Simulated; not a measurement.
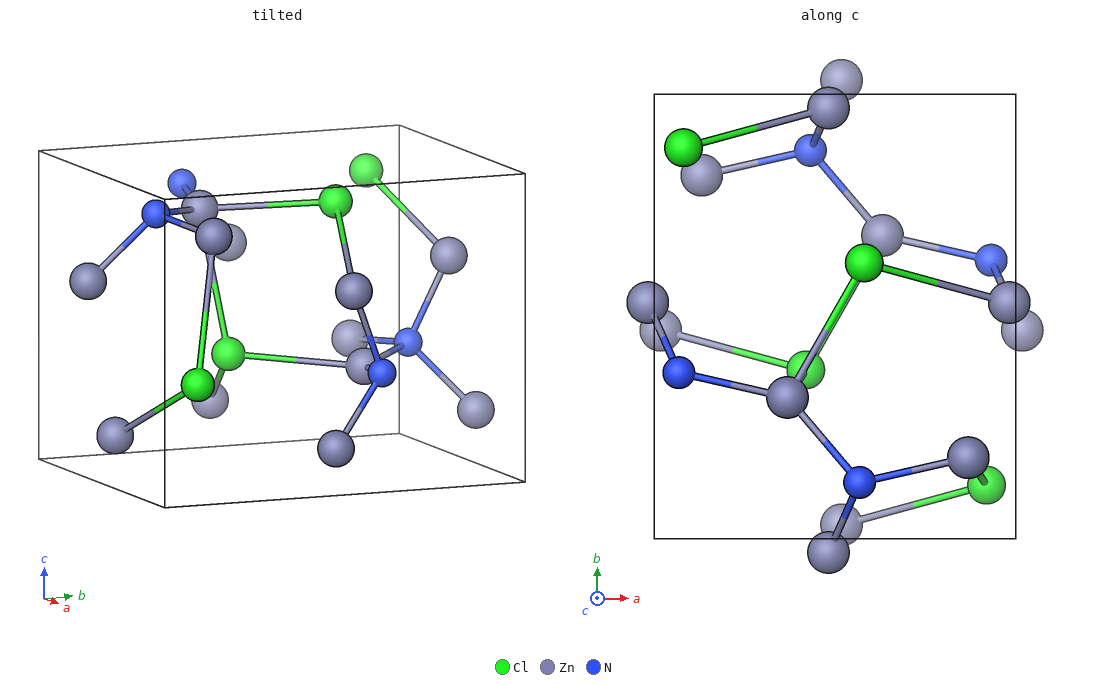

An orthographic ball-and-stick view of the structure, slightly off an axis and along the c axis. The lines enclose the conventional unit cell; boundary atoms appear with their images. Cell: a = 5.98 Å, b = 7.36 Å, c = 5.86 Å, α = 90.00°, β = 90.00°, γ = 90.00°.

This is a generated cell, made by putting these elements into a known structure type (the compound may or may not exist in this form), not relaxed. It was run through an electronic-structure code as a DFT input.

Give a description of the structure.

Answer. Formula: Zn2NCl. The atoms follow space group Pna2_1 (No. 33); the Bravais lattice is primitive orthorhombic. Content of the cell: 8 Zn, 4 N, 4 Cl (Z = 4). Taking every contact within bonding distance, one finds Zn 3 to 4 (mean 3.5), N 4 and Cl 3.

Computational set-up: unnamed code, DFT, PAW plane waves, r2SCAN, plane-wave cutoff 500 eV, k-point mesh 5×4×5, cold smearing of 0.29 eV, no spin polarisation.

Classify it as metallic or gapped, with the value.

Answer. A semiconductor at this level, with a gap of 2.97 eV on the k-mesh.

Predict the Bader charges.

Answer. Zn +1.11 e; N -1.49 e; Cl -0.73 e.

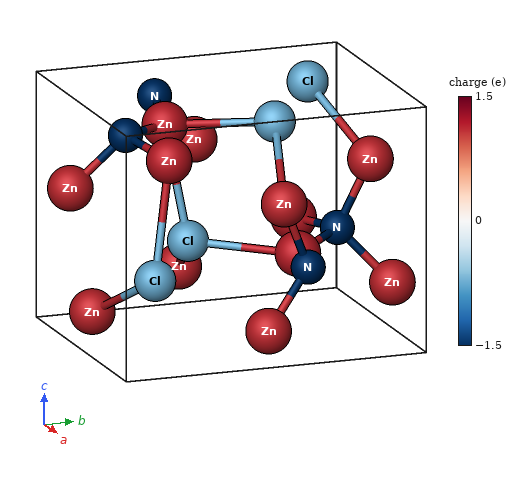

The atoms coloured by those charges. The run's cell of 16 atoms is drawn.

Is this an equilibrium geometry for the method given?

Answer. No. The largest force is 0.66 eV/Å, on Zn. The pressure is 6.3 GPa, so the cell would expand.

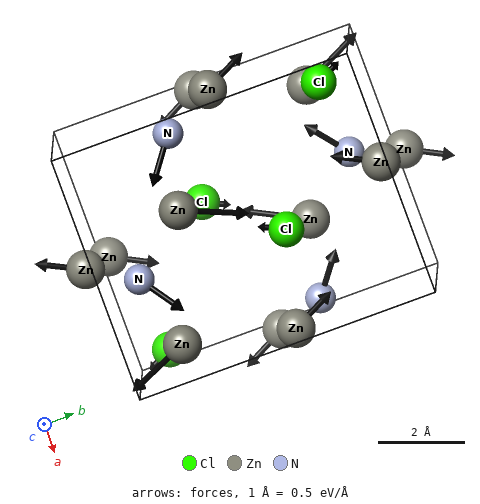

The forces as arrows. The run's cell of 16 atoms is drawn.

Cost: the run behind this (16 atoms in its input) took 10 min on one thread (processor not recorded). Command: `dft run input.yaml --threads 1 --pin off --max-ram 2560MiB --backend cpu --events-out ev --progress --plain --runs-dir out`. The program was a development build.
